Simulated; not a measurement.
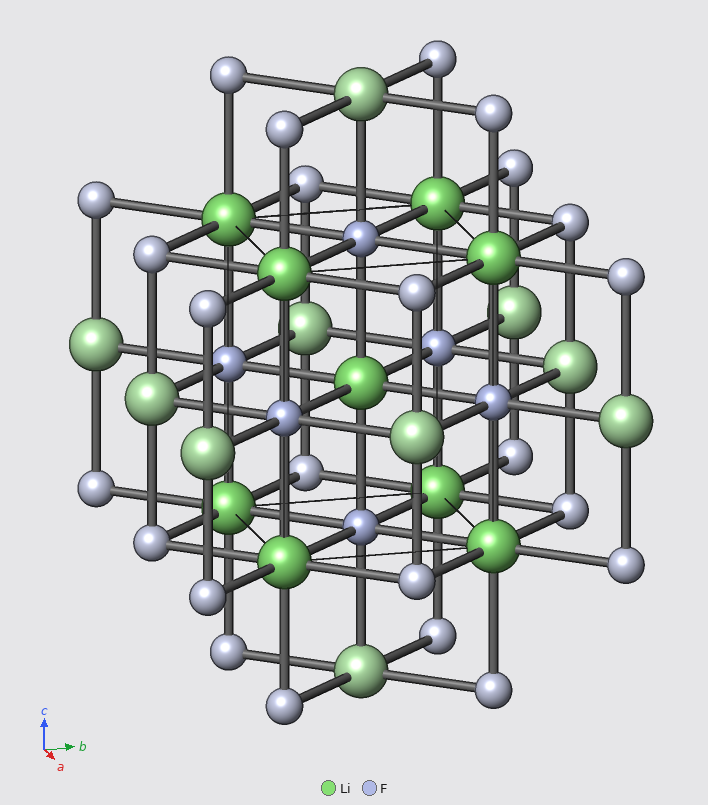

Structure drawing (ball-and-stick), viewed slightly off an axis. The frame is the conventional unit cell; atoms at its boundary are shown with their periodic copies. Bonded neighbours in the next cells are drawn too, in fainter colours.

LiF, space group Immm (No. 71), a = 2.752 Å, b = 2.890 Å, c = 3.990 Å, α = 90.00°, β = 90.00°, γ = 90.00°. The structure comes from a structure type filled with these elements by a generator (whether the compound takes this form wasn't checked). The cell was then strained or its atoms displaced on purpose. It was run through an electronic-structure code as a DFT input.

This one geometry was computed with an electronic-structure code (DFT, plane waves, PAW) at three levels of theory: HSE06, PBE and r2SCAN. It was relaxed with r2SCAN and then strained.

Question: Which level gives the highest pressure at this volume, and what does that say about its equilibrium volume?

Answer: Highest: PBE (4.5 GPa), which points to the largest equilibrium volume. Lowest, with the smallest volume: r2SCAN (0.1 GPa). Levels within 0.5 GPa of each other can't be told apart.

Question: How does the band gap change with the level of theory?

Answer: PBE: a gap of 9.20 eV, direct; r2SCAN: a gap of 10.18 eV, direct; HSE06: a gap of 11.53 eV, direct.

Question: Collect the results in a table.

Answer:
| level | cutoff (eV) | k-mesh of the run's cell | gap (eV) | pressure (GPa) |
| --- | --- | --- | --- | --- |
| HSE06 | 420 | 8×8×8 | 11.53 | 1.3 |
| PBE | 420 | 10×10×10 | 9.20 | 4.5 |
| r2SCAN | 500 | 10×10×10 | 10.18 | 0.1 |

Gaps are taken on the k-mesh, the band path or extra points of each run.

Wall time of the runs with 2 atoms in the input: PBE single point, 0.76 s; r2SCAN single point, 1.6 s; HSE06 single point, 15 s. They ran on 4 threads (processor not recorded). The times give a sense of scale, and aren't a controlled comparison. The program was a development build.
